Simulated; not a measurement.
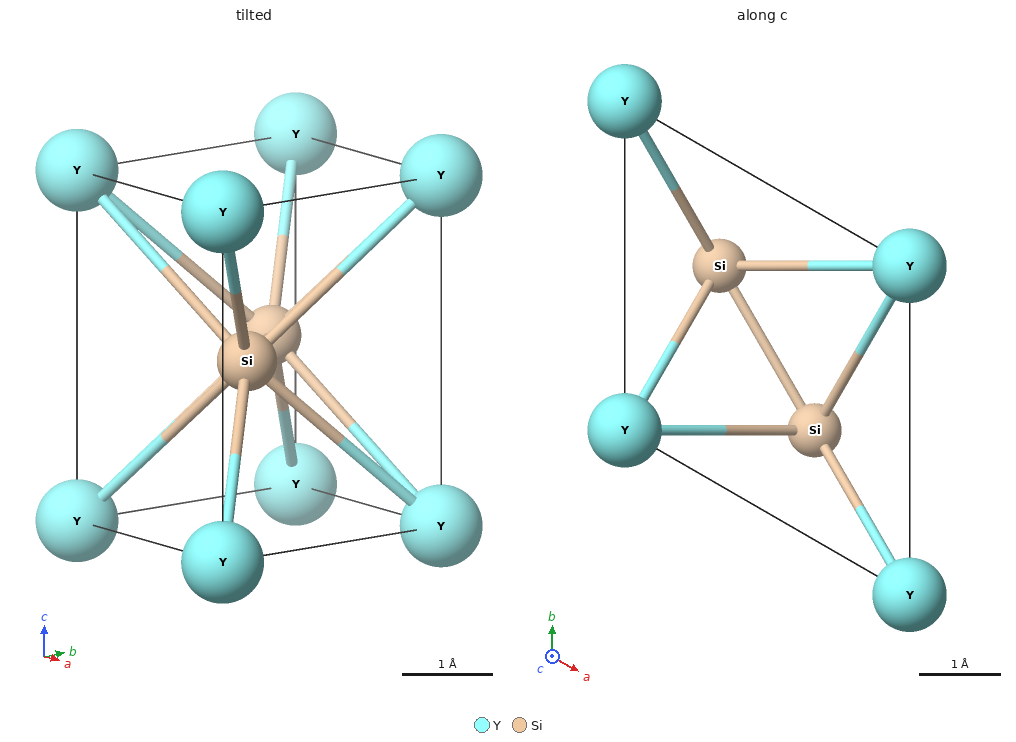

The image is a ball-and-stick drawing of a crystal, viewed slightly off an axis and along the c axis. The wireframe shows the conventional unit cell.

YSi2, AlB₂ type, space group P6/mmm (No. 191), a = 4.106 Å, b = 4.106 Å, c = 3.955 Å, α = 90.00°, β = 90.00°, γ = 120.00°. Starting structure: a structure type known for this compound. Earlier steps of the study may have refined or changed the cell and positions. A calculation with the program used it as input.

This one geometry was computed with an electronic-structure code (DFT, plane waves, PAW) at five levels of theory: PBE, PBE with spin-orbit coupling, r2SCAN, PBEsol and LDA.

Which level gives the highest pressure at this volume, and what does that say about its equilibrium volume?

Highest: PBE (0.0 GPa) and PBE with spin-orbit coupling (0.0 GPa), which points to the largest equilibrium volume. Lowest, with the smallest volume: LDA (-4.9 GPa). Levels within 0.5 GPa of each other can't be told apart.

How does the band gap change with the level of theory?

All levels give a metal.

Collect the results in a table.

| level | cutoff (eV) | k-mesh of the run's cell | gap (eV) | pressure (GPa) |
| --- | --- | --- | --- | --- |
| PBE | 420 | 10×10×8 | metal | 0.0 |
| PBE with spin-orbit coupling | 420 | 10×10×8 | metal | 0.0 |
| r2SCAN | 500 | 10×10×8 | metal | -0.6 |
| PBEsol | 420 | 10×10×8 | metal | -2.8 |
| LDA | 420 | 10×10×8 | metal | -4.9 |

Gaps are taken on the k-mesh, the band path or extra points of each run.

Wall times with 3 atoms in the input: LDA single point, 2.2 s; PBEsol single point, 2.4 s; r2SCAN single point, 7 s; PBE single point with spin-orbit coupling, 14 s; PBE single point, 14 s. They ran on 2 threads of Arm Neoverse V1. Launch command: `dft run input.yaml --threads 2 --pin off --max-ram 2662MiB --backend cpu --events-out ev --progress --plain --runs-dir out`. Each time covers all that its run computed. The hosts were shared with other jobs. The program was a development build.
